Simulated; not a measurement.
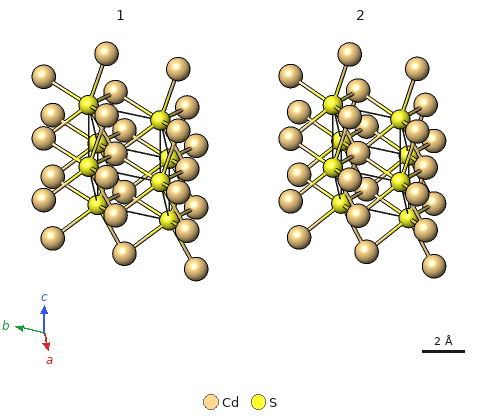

Two geometries of a crystal of CdS (a generated structure, set up in P-6m2) (coarse preliminary run), drawn at one scale. One is the start of a relaxation, the other its converged end. The picture is a ball-and-stick view of the cell of the calculation, seen from a free direction.

Level of theory: DFT PBE, scalar-relativistic, plane waves, PAW. Settings: plane-wave cutoff 420 eV; k-point mesh 6 × 6 × 6; occupations gaussian; smearing width 0.1 eV; no spin polarisation; cell and atoms relaxed; force threshold 0.04 eV/Å; at most 70 steps.

Q: Which one is relaxed?

A: Structure 1 is the relaxed one. No atom moves by more than 0.005 Å relative to the cell. Cell: a = b 3.569 → 3.793 Å (+6.3 %), c 3.494 → 3.440 Å (−1.6 %). Volume +11.2 %. Near-neighbour distances that change, for instance: Cd–S 2.701 → 2.785 Å. Among the angles between lasting bonds that change: Cd–S–Cd 80.6° → 76.3°, S–Cd–S 80.6° → 76.3°, S–Cd–S 82.7° → 85.9°. The space group stays P-6m2 (No. 187). Over 3 accepted moves (4 points after the start) the energy falls by 69.5 meV per atom. All forces vanish by symmetry, so only the cell relaxes. The pressure goes from 7.80 to 0.01 GPa. The SCF was repeated once at an unchanged geometry on a basis and grid sized afresh for the cell, which shifted the energy by 0.5 meV per atom at most.

Cost: a run of the PBE cell relaxation behind this (2 atoms in its input) took 35 s (wall time) on one thread of Intel Xeon at 2.5 GHz (Skylake/Cascade Lake), with a peak memory of 0.33 GiB. Command: `dft run input.yaml --threads 1 --pin off --max-ram 2560MiB --backend cpu --events-out ev --progress --plain --runs-dir out`. The host was shared, and the program was a development build.
